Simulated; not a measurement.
The calculation's input:

```
crystal:
  lattice:
    - [5.440028072, 0.0, 0.0]
    - [0.0, 5.440028072, 0.0]
    - [0.0, 0.0, 5.2953179656]
  atoms:
    - { symbol: Co, position: [0.0, 0.0, 0.0] }
    - { symbol: Co, position: [0.0, 0.5, 0.5] }
    - { symbol: Co, position: [0.5, 0.0, 0.5] }
    - { symbol: Co, position: [0.5, 0.5, 0.0] }
    - { symbol: Si, position: [0.25, 0.25, 0.25] }
    - { symbol: Si, position: [0.75, 0.75, 0.75] }
    - { symbol: Si, position: [0.25, 0.75, 0.75] }
    - { symbol: Si, position: [0.75, 0.25, 0.25] }
    - { symbol: Si, position: [0.75, 0.25, 0.75] }
    - { symbol: Si, position: [0.25, 0.75, 0.25] }
    - { symbol: Si, position: [0.75, 0.75, 0.25] }
    - { symbol: Si, position: [0.25, 0.25, 0.75] }
scf:
  occupations: { method: methfessel_paxton, width: 0.1 }
output:
  forces: true
  stress: true
  eigenvalues: true
  write_density: true
  write_potential: true
  elf: true
  volumetric_format: npy
kpoints:
  mp_grid: { grid: [10, 10, 10] }
hamiltonian:
  xc: pbe
relax:
  f_tol: 0.005
  adjacent_minimum: "off"
  cell: { stress_tol: 0.03, fix: [a, b, angles] }
```

Command:

```sh
dft run input.yaml --threads 4 --pin off --max-ram 10240MiB --backend cpu --events-out ev --progress --plain --runs-dir out
```

The fields are those of the relaxed geometry.

Space group I4/mmm; a generated structure, not necessarily the stable one; computed pressure about −2 GPa in this cell; computed without spin polarisation.

All numbers below come from an electronic-structure code, DFT PBE, scalar-relativistic, plane waves, PAW.

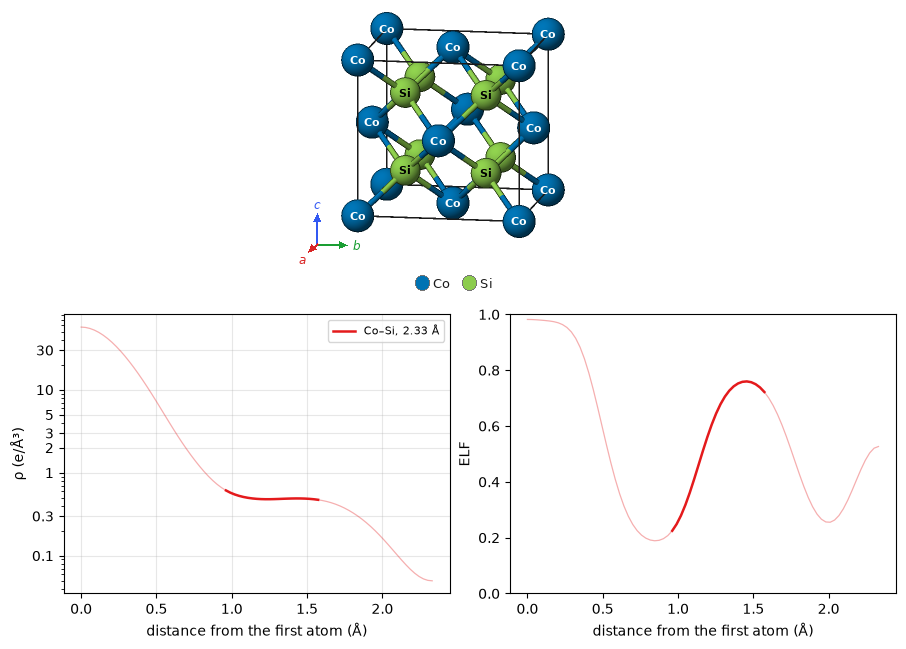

CoSi2. Valence electron density and ELF along straight lines between neighbouring atoms. Thin, pale parts lie inside the atomic spheres. The structure is drawn too.

In a PAW calculation such maps are meaningful between the atoms, not at the nuclei.

Question: What can be read from the curves?

Answer: Co–Si (2.33 Å): the density is about 0.48 e/Å³ at the midpoint; the ELF peaks at about 0.75 in the valence shell of Si, 0.9 Å from its nucleus, and is about 0.50 at the midpoint.

The PBE cell relaxation behind this (12 atoms in its input) took 77 s of wall time on 4 threads of Arm Neoverse V2, with a peak memory of 1.2 GiB. The host was shared, and the program was a development build.
